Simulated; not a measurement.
# Si₁₆H: nudged elastic band (part 1 of 3)

Si₁₆H (defect cell, 17 atoms in the cell), computed with DFT PBE-D3(BJ), scalar-relativistic, plane waves, PAW, spin-polarised.

The run did not end well. It belongs to a series of runs on one base structure; here: band between the two ends. Figures and captions count atoms from 1; the log counts them from 0 in places.

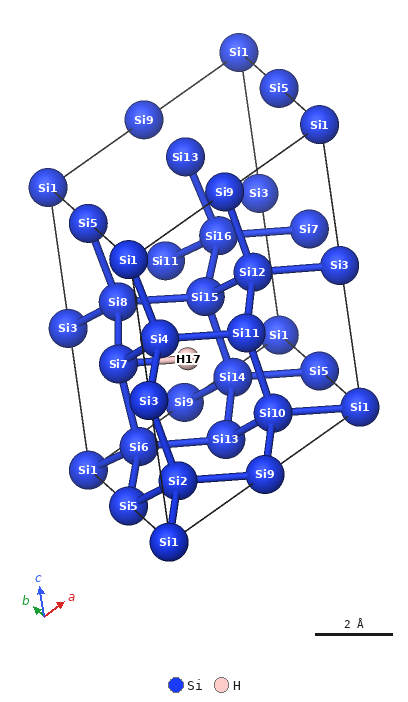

Figure 1. The input geometry (ball-and-stick view of the cell of the calculation, seen slightly off an axis; atoms are numbered from 1 in the order of the input). An atom can appear more than once, as a periodic image.

## Input
```yaml
crystal:
  lattice:
    - [0.0, 5.43, 5.43]
    - [5.43, 0.0, 5.43]
    - [5.43, 5.43, 0.0]
  atoms:
    - { symbol: Si, position: [-0.00560323, 0.00127534, 0.00178984] }
    - { symbol: Si, position: [0.12072764, 0.1263913, 0.12690299] }
    - { symbol: Si, position: [-0.00563747, 0.00148275, 0.5031567] }
    - { symbol: Si, position: [0.12632421, 0.11675926, 0.6289939] }
    - { symbol: Si, position: [-0.0056488, 0.50279259, 0.00192935] }
    - { symbol: Si, position: [0.126639, 0.62828851, 0.11727431] }
    - { symbol: Si, position: [0.03762303, 0.48741434, 0.48778582] }
    - { symbol: Si, position: [0.125784, 0.6286356, 0.62921897] }
    - { symbol: Si, position: [0.49691817, 0.00099593, 0.00138625] }
    - { symbol: Si, position: [0.61952904, 0.12738307, 0.12778064] }
    - { symbol: Si, position: [0.50159916, -0.00435751, 0.50158212] }
    - { symbol: Si, position: [0.61956736, 0.12707881, 0.62642731] }
    - { symbol: Si, position: [0.50196325, 0.50140977, -0.0046822] }
    - { symbol: Si, position: [0.61953073, 0.62583789, 0.12758863] }
    - { symbol: Si, position: [0.50097272, 0.50104521, 0.50134716] }
    - { symbol: Si, position: [0.64532141, 0.61806603, 0.61814648] }
    - { symbol: H, position: [0.33717529, 0.38772501, 0.38865804], spin: 0.1 }
magnetization:
  spin_polarized: true
basis:
  ecutwfc: 420.0
kpoints:
  mp_grid: { grid: [2, 2, 2] }
hamiltonian:
  xc: pbe
  dispersion: d3bj
scf:
  occupations: { method: fermi_dirac, width: 0.02 }
  lower_state_search: "off"
neb:
  images: 5
  f_tol: 0.03
  initial_path: idpp
  max_iterations: 34
  final_atoms:
    - { symbol: Si, position: [0.01601667, -0.01636945, 0.01621802] }
    - { symbol: Si, position: [0.1337302, 0.13546315, 0.13379199] }
    - { symbol: Si, position: [-0.00294287, 0.00346473, 0.50573587] }
    - { symbol: Si, position: [0.12394507, 0.11799814, 0.63990542] }
    - { symbol: Si, position: [-0.00830173, 0.50828818, -0.00799222] }
    - { symbol: Si, position: [0.13416288, 0.59631906, 0.13422202] }
    - { symbol: Si, position: [-0.00297781, 0.49360397, 0.50613964] }
    - { symbol: Si, position: [0.12168531, 0.62915161, 0.62024974] }
    - { symbol: Si, position: [0.50552542, 0.00353112, -0.00272175] }
    - { symbol: Si, position: [0.63991839, 0.11793405, 0.12406151] }
    - { symbol: Si, position: [0.49737315, 0.00249614, 0.49765276] }
    - { symbol: Si, position: [0.62399247, 0.12585224, 0.6240555] }
    - { symbol: Si, position: [0.50593544, 0.49353058, -0.00274675] }
    - { symbol: Si, position: [0.62006676, 0.62921817, 0.12175895] }
    - { symbol: Si, position: [0.49716468, 0.50276618, 0.49737665] }
    - { symbol: Si, position: [0.62400907, 0.62621755, 0.62408551] }
    - { symbol: H, position: [0.21653745, 0.28354333, 0.21682651] }
  order_check: true
```

Hardware: 2 threads of Arm Neoverse V2, 24 GiB of memory available, shared host.

Launch command:
```bash
dft run input.yaml --threads 2 --pin off --max-ram 5120MiB --backend cpu --events-out ev --progress --plain --runs-dir out
```

## What the program printed
```
Warning: neb: disabling space-group detection — the band's intermediate images generally break the endpoint symmetry, so no spatial operation reduces the k-mesh or symmetrises the density, except that a semilocal band can use its path's symmetry ahead of convergence; time reversal is kept, so that k and −k are solved as one point where they differ and the mesh holds both, and exact exchange and, on two spinor components, a DFT+U term hold to it where the run has them: on two components no moment then forms, and a state that bears one, which a typed moment (crystal.atoms[].spin; refused beside efield: under a hybrid functional) reaches, can lie lower, under hf by electronvolts; crystal.symmetry.detect: false (a key that needs symmetry detection or time reversal refuses this as the deck is read) with time_reversal: false beside it drops time reversal too
Engine: dft, aarch64-unknown-linux-gnu
Pseudopotentials: kind: paw
Pseudopotential: Si, paw, valence charge 4, recommended cutoff 420 eV (normal), Si.paw
Pseudopotential: H, paw, valence charge 1, recommended cutoff 420 eV (normal), H.paw
Functional definition: PBE
  parameter kappa = 0.804
  parameter beta = 0.06672455060314922
  exchange = pbe_x(kappa = kappa, mu = beta*pi^2/3)
  correlation = pbe_c(beta = beta)
parallel-image band execution: 2 concurrent image workers
NEB image 0
Crystal: 17 atoms, lattice volume = 320.206 Å³
Basis set: ecut = 420 eV, 6231 PW (Γ), exchange–correlation on 108×108×108 points (8 copies of the dense FFT grid, shifted against one another)
Bands: 50, of which v1, the nominal top of the filled ones, is band 33 counted from 1 (32 counted from 0)
Symmetry: 1 space group operations
k-points: 8
Non-local potential: Si, projectors of the file, l = 0: 2, l = 1: 2, l = 2: 2
Non-local potential: H, projectors of the file, l = 0: 2, l = 1: 1
PAW form: soft (Blöchl's): semilocal exchange-correlation on the pseudo side does not see the compensation charge
PAW one-centre angular grid: Si, 110 points (default); XC on 64 Gauss nodes
PAW one-centre angular grid: H, 110 points (default); XC on 64 Gauss nodes
Initial density: superposition of atomic densities (chi_scale 0.1, normalization cell)
Starting moments: Σ|m| = 0.1 μB on 1 of 17 sites
Initial wavefunctions: pseudopotential atomic-orbital guess
Functional: x = pbe(κ = 0.804, μ = 0.2195149727645171), c = pbe(β = 0.06672455060314922)
SCF iter   1: F=—  HF=-10192.410577 eV  |F-HF|=—  |Δ(HF+E_count)|=         —  Δρ=2.37e-2 (↑2.37e-2 ↓2.32e-2)  dr2=6.76e0  dr2_m=1.53e-3  M=0.274 μB ∫|m|=0.276 μB  β_m=1.00  ethr=3.10e-3  ⟨swp⟩=9.9  Hψ=4580  notcnv=0  defer=21
preconditioner: auto → Resta (q_TF=auto, 2.092 Å⁻¹)  ε∞=5.2  [insulator: Δε(μ)=0.094 eV  Ē_g=8.166 eV  σ=0.020 eV  W_gap=0.69  n_scr=58 (ndim 8)  ℏωp=16.7 eV  f_vac=0.000  D(μ)=5.56/eV (n_scr^D=26)  ε∞_Penn≈5.2]
spin=Collinear: Resta preconditioning applied to the charge; magnetization (m = ρ↑ − ρ↓) channel mixes plain (no charge-response kernel on spin).
SCF iter   2: F=—  HF=-10191.726625 eV  |F-HF|=—  |Δ(HF+E_count)|=   6.84e-1  Δρ=1.77e-2 (↑1.77e-2 ↓1.73e-2)  dr2=3.76e0  dr2_m=1.46e-3  M=0.368 μB ∫|m|=0.374 μB  β_m=1.00  ethr=3.10e-3  ⟨swp⟩=1.0  Hψ=928  notcnv=0  defer=33
preconditioner: auto → Kerker (q_TF=auto, 2.092 Å⁻¹)  [metal: Δε(μ)=0.054 eV  Ē_g=8.127 eV  σ=0.020 eV  W_gap=0.48  n_scr=58 (ndim 8)  ℏωp=16.7 eV  f_vac=0.000  D(μ)=6.49/eV (n_scr^D=26)]
spin=Collinear: Kerker preconditioning applied to the charge; magnetization (m = ρ↑ − ρ↓) channel mixes plain (no charge-response kernel on spin).
SCF iter   3: F=—  HF=-10190.906286 eV  |F-HF|=—  |Δ(HF+E_count)|=   8.20e-1  Δρ=3.64e-3 (↑3.64e-3 ↓2.76e-3)  dr2=2.37e-1  dr2_m=1.60e-3  M=0.225 μB ∫|m|=0.240 μB  β_m=0.30  ethr=3.10e-3  ⟨swp⟩=2.4  Hψ=1185  notcnv=0  defer=33
SCF iter   4: F=—  HF=-10190.899935 eV  |F-HF|=—  |Δ(HF+E_count)|=   6.35e-3  Δρ=1.39e-3 (↑1.39e-3 ↓1.24e-3)  dr2=3.29e-2  dr2_m=3.47e-4  M=0.389 μB ∫|m|=0.398 μB  β_m=1.00  ethr=3.65e-4  ⟨swp⟩=1.9  Hψ=1052  notcnv=0  defer=150
SCF iter   5: F=—  HF=-10190.910126 eV  |F-HF|=—  |Δ(HF+E_count)|=   1.02e-2  Δρ=1.09e-3 (↑1.09e-3 ↓9.90e-4)  dr2=1.37e-2  dr2_m=1.03e-4  M=0.409 μB ∫|m|=0.421 μB  β_m=1.00  ethr=5.06e-5  ⟨swp⟩=2.1  Hψ=815  notcnv=0  defer=150
SCF iter   6: F=—  HF=-10190.923443 eV  |F-HF|=—  |Δ(HF+E_count)|=   1.33e-2  Δρ=2.70e-4 (↑2.70e-4 ↓2.30e-4)  dr2=1.34e-3  dr2_m=9.71e-6  M=0.412 μB ∫|m|=0.426 μB  β_m=1.00  ethr=2.11e-5  ⟨swp⟩=2.9  Hψ=1371  notcnv=0  defer=150
SCF iter   7: F=—  HF=-10190.923716 eV  |F-HF|=—  |Δ(HF+E_count)|=   2.73e-4  Δρ=1.65e-4 (↑1.61e-4 ↓1.65e-4)  dr2=4.07e-4  dr2_m=3.71e-7  M=0.411 μB ∫|m|=0.426 μB  β_m=0.30  ethr=2.07e-6  ⟨swp⟩=2.6  Hψ=964  notcnv=0  defer=150
Mixer restart at iter 7: flushing history
spin-set hold released at iteration 7 (site moments contracting): the magnetisation degrees of freedom join the quasi-Newton model from the next iteration; the mixer history was flushed
SCF iter   8: F=—  HF=-10190.923789 eV  |F-HF|=—  |Δ(HF+E_count)|=   7.33e-5  Δρ=1.28e-4 (↑1.24e-4 ↓1.28e-4)  dr2=2.42e-4  dr2_m=3.41e-7  M=0.411 μB ∫|m|=0.427 μB  β_m=0.65  ethr=6.26e-7  ⟨swp⟩=1.0  Hψ=650  notcnv=0  defer=150
SCF iter   9: F=—  HF=-10190.923986 eV  |F-HF|=—  |Δ(HF+E_count)|=   1.97e-4  Δρ=2.15e-5 (↑2.15e-5 ↓2.13e-5)  dr2=1.47e-5  dr2_m=6.50e-8  M=0.412 μB ∫|m|=0.427 μB  β_m=0.82  ethr=3.73e-7  ⟨swp⟩=2.0  Hψ=1170  notcnv=0  defer=150
SCF iter  10: F=—  HF=-10190.924011 eV  |F-HF|=—  |Δ(HF+E_count)|=   2.50e-5  Δρ=7.03e-6 (↑7.03e-6 ↓6.98e-6)  dr2=1.63e-6  dr2_m=5.23e-10  M=0.412 μB ∫|m|=0.428 μB  β_m=0.91  ethr=2.27e-8  ⟨swp⟩=2.0  Hψ=1169  notcnv=0  defer=150
iter 11 did not close the SCF: its close was put off for a magnetic moment that had not settled (scf_convergence_deferred on its scf_iter line)
SCF iter  11: F=-10190.924012 eV  HF=-10190.924012 eV  |F-HF|=3.08e-8  |Δ(HF+E_count)|=   9.65e-7  Δρ=1.97e-6 (↑1.97e-6 ↓1.96e-6)  dr2=7.41e-8  dr2_m=1.10e-9  M=0.412 μB ∫|m|=0.428 μB  β_m=0.96  ethr=1.54e-10  ⟨swp⟩=2.9  Hψ=2813  notcnv=0
iter 12 did not close the SCF: its close was put off for a magnetic moment that had not settled (scf_convergence_deferred on its scf_iter line)
SCF iter  12: F=-10190.924012 eV  HF=-10190.924012 eV  |F-HF|=3.74e-9  |Δ(HF+E_count)|=   4.86e-8  Δρ=4.93e-7 (↑4.53e-7 ↓4.93e-7)  dr2=6.05e-9  dr2_m=7.14e-11  M=0.412 μB ∫|m|=0.428 μB  β_m=0.98  ethr=1.14e-10  ⟨swp⟩=1.9  Hψ=2407  notcnv=0
SCF iter  13: F=-10190.924012 eV  HF=-10190.924012 eV  |F-HF|=8.19e-11  |Δ(HF+E_count)|=   5.84e-9  Δρ=1.65e-7 (↑1.65e-7 ↓1.48e-7)  dr2=7.67e-10  dr2_m=3.32e-12  M=0.412 μB ∫|m|=0.428 μB  ethr=9.31e-12  ⟨swp⟩=1.0  Hψ=2033  notcnv=0
SCF 1 converged in 13 iterations: F = -10190.924012 eV  dr2 = 7.67e-10
  greatest PAW one-centre occupation: 0.641 electrons in one spin orbital (limit 2), on the Si atom at site 15 (counted from 0), in its partial waves of l = 0
NSCF: frozen V_eff on 8 k-points
NEB image 6
SCF iter   1: F=—  HF=-10192.402460 eV  |F-HF|=—  |Δ(HF+E_count)|=         —  Δρ=2.36e-2 (↑2.33e-2 ↓2.36e-2)  dr2=6.67e0  dr2_m=1.99e-3  M=0.019 μB ∫|m|=0.038 μB  β_m=0.30  ethr=3.10e-3  ⟨swp⟩=9.3  Hψ=4511  notcnv=0  defer=20
preconditioner: auto → Resta (q_TF=auto, 2.092 Å⁻¹)  ε∞=5.2  [insulator: Δε(μ)=0.097 eV  Ē_g=8.167 eV  σ=0.020 eV  W_gap=0.84  n_scr=58 (ndim 8)  ℏωp=16.7 eV  f_vac=0.000  D(μ)=2.02/eV (n_scr^D=8)  ε∞_Penn≈5.2]
spin=Collinear: Resta preconditioning applied to the charge; magnetization (m = ρ↑ − ρ↓) channel mixes plain (no charge-response kernel on spin).
SCF iter   2: F=—  HF=-10191.730762 eV  |F-HF|=—  |Δ(HF+E_count)|=   6.72e-1  Δρ=1.76e-2 (↑1.74e-2 ↓1.76e-2)  dr2=3.75e0  dr2_m=1.53e-3  M=0.004 μB ∫|m|=0.030 μB  β_m=0.30  ethr=3.10e-3  ⟨swp⟩=1.0  Hψ=928  notcnv=0  defer=29
SCF iter   3: F=—  HF=-10190.893968 eV  |F-HF|=—  |Δ(HF+E_count)|=   8.37e-1  Δρ=2.69e-3 (↑2.69e-3 ↓2.09e-3)  dr2=9.53e-2  dr2_m=1.02e-3  M=0.003 μB ∫|m|=0.024 μB  β_m=0.30  ethr=3.10e-3  ⟨swp⟩=2.8  Hψ=1244  notcnv=0  defer=29
SCF iter   4: F=—  HF=-10190.902063 eV  |F-HF|=—  |Δ(HF+E_count)|=   8.09e-3  Δρ=1.61e-3 (↑1.61e-3 ↓1.32e-3)  dr2=2.88e-2  dr2_m=6.36e-4  M=0.001 μB ∫|m|=0.019 μB  β_m=0.30  ethr=1.47e-4  ⟨swp⟩=2.6  Hψ=1236  notcnv=0  defer=152
SCF iter   5: F=—  HF=-10190.920074 eV  |F-HF|=—  |Δ(HF+E_count)|=   1.80e-2  Δρ=8.33e-4 (↑7.67e-4 ↓8.33e-4)  dr2=6.13e-3  dr2_m=3.75e-4  M=0.001 μB ∫|m|=0.015 μB  β_m=0.30  ethr=4.43e-5  ⟨swp⟩=2.5  Hψ=1141  notcnv=0  defer=152
SCF iter   6: F=—  HF=-10190.928228 eV  |F-HF|=—  |Δ(HF+E_count)|=   8.15e-3  Δρ=3.27e-4 (↑2.94e-4 ↓3.27e-4)  dr2=2.44e-4  dr2_m=2.34e-4  M=0.001 μB ∫|m|=0.012 μB  β_m=0.30  ethr=9.43e-6  ⟨swp⟩=2.0  Hψ=1330  notcnv=0  defer=152
[...]
Mixer restart at iter 7: flushing history
spin-set hold released at iteration 7 (site moments contracting): the magnetisation degrees of freedom join the quasi-Newton model from the next iteration; the mixer history was flushed
WARN: the starting moments were not kept: the SCF closed with an absolute magnetisation of 2.0e-6 μB, where they sum to 0.1 μB in size (1 site). That is at most 0.1 of that sum. Measured as dr2_m measures the in/out step, that magnetisation stands 1.2e-13 eV from none, at or under the dr2_threshold of 1.0e-7 eV: it is no larger than a step whose dr2_m would equal this threshold. The system may hold no moment; this SCF shows only that its start led to no more than that. To try another start: raise the starting moments (crystal.atoms[].spin, magnetization.per_species, magnetization.initial_magnetization, or on a non-collinear deck that types none of these the spinor_matrix: blocks that start its atoms; where the total moment is fixed, keep their sum and leave initial_magnetization as it is; typed ones take the place of any that the run laid by itself, positive ones on a crystal's lanthanoids without a Hubbard term where scf.initial_density.shell_occupations: [] is typed) or, if the notice of its spin-set hold's release reads "site moments contracting" or "site moments show no strong build", lengthen the hold (scf.mixing.spin_hold: { on: { confirm: 4 } }). Each may lead to a state that holds a moment. A second SCF, from the converged charge density, with the starting moments and any scf.initial_density.shell_occupations laid on it anew, would have followed, and was not run: the deck does not ask for one (magnetization.retry_lost_moments is false, the default). To let it run, set magnetization.retry_lost_moments: true and run the deck again, where that key's refused combinations let it; where memory then withholds it, that run's warning says so.
  greatest PAW one-centre occupation: 0.641 electrons in one spin orbital (limit 2), on the Si atom at site 0 (counted from 0), in its partial waves of l = 0
NSCF: frozen V_eff on 8 k-points
NEB end point (image 0): max|allowed force component| = 1.587e-2 eV/Å (the criterion of neb.relax_end_points is 1.000e-2)
NEB end point (image 6): max|allowed force component| = 1.268e-2 eV/Å (the criterion of neb.relax_end_points is 1.000e-2)
```

The PBE-D3(BJ) path search behind this (17 atoms in its input) lasted 27 min of wall time on 2 threads of Arm Neoverse V2. The machine was shared, and the program was a development build.
